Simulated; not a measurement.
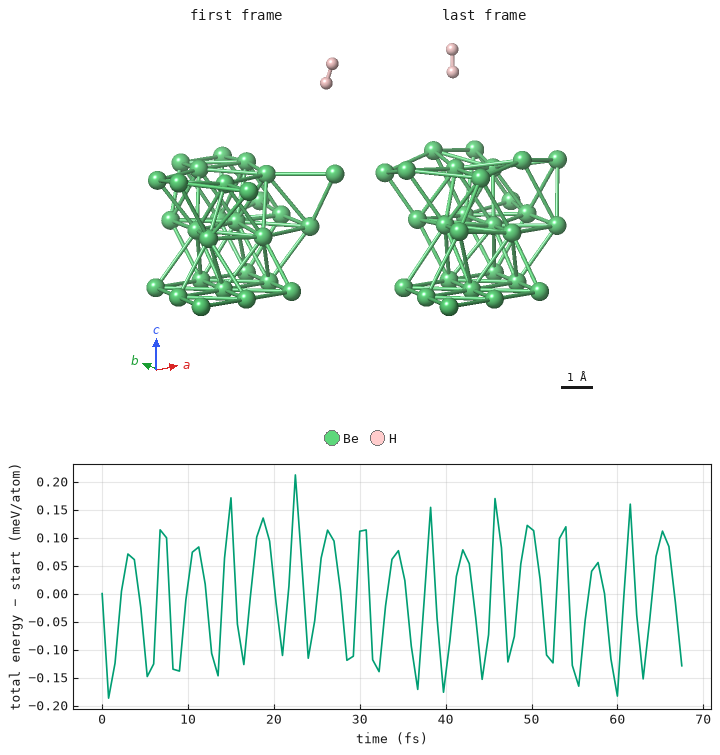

A Born-Oppenheimer molecular dynamics run of H2 on Be(0001) (29 atoms in the cell), 68 fs long. It starts from the last geometry of an earlier run, with fresh velocities. A ball-and-stick model of the simulation cell, with the vacuum cut short, seen slightly off an axis. Bonds to atoms that aren't drawn are left out.

Level of theory: DFT r2SCAN-D3(BJ), scalar-relativistic, plane waves, PAW. Set-up: plane-wave cutoff 250 eV; k-point mesh 2 × 2 × 1; Fermi-Dirac smearing 0.15 eV; low-accuracy preset; 9 atoms held fixed; constant energy (NVE); velocities drawn for 1800 K; time step 0.75 fs.

Question: Check the integration.

Answer: The total energy stays between −0.19 and 0.21 meV per atom of its start. A straight-line fit has a slope that amounts to −0.00023 meV per atom over 68 fs (under 0.1 % of the mean kinetic energy), and the ripple about it is 0.5 % of the kinetic energy's fluctuation. With a drift under 2 % and a ripple under 7 %, the integration is accurate. The plane-wave cutoff is below what these potentials need, so energies and forces are off. Over the second half the temperature averages 1365 K (spread ±81 K). The potential energy in the second half lies on average 38.7 meV per atom above the first frame.

Limits of the set-up: the k-point mesh may be coarse for a cell with partly filled bands; the cutoff lies below the recommended one; the program's low-accuracy preset was used; the periodic images lie only 6.9 Å apart, so the values are limited by the cell's size.

Timing: the r2SCAN-D3(BJ) dynamics run behind this (29 atoms in its input) needed 18 min on one thread of Arm Neoverse V1, with a peak memory of 0.78 GiB. The command was `dft run input.yaml --threads 1 --pin off --max-ram 3072MiB --backend cpu --events-out ev --progress --plain --runs-dir out`. The host was shared, so the time is rough. The program was a development build.
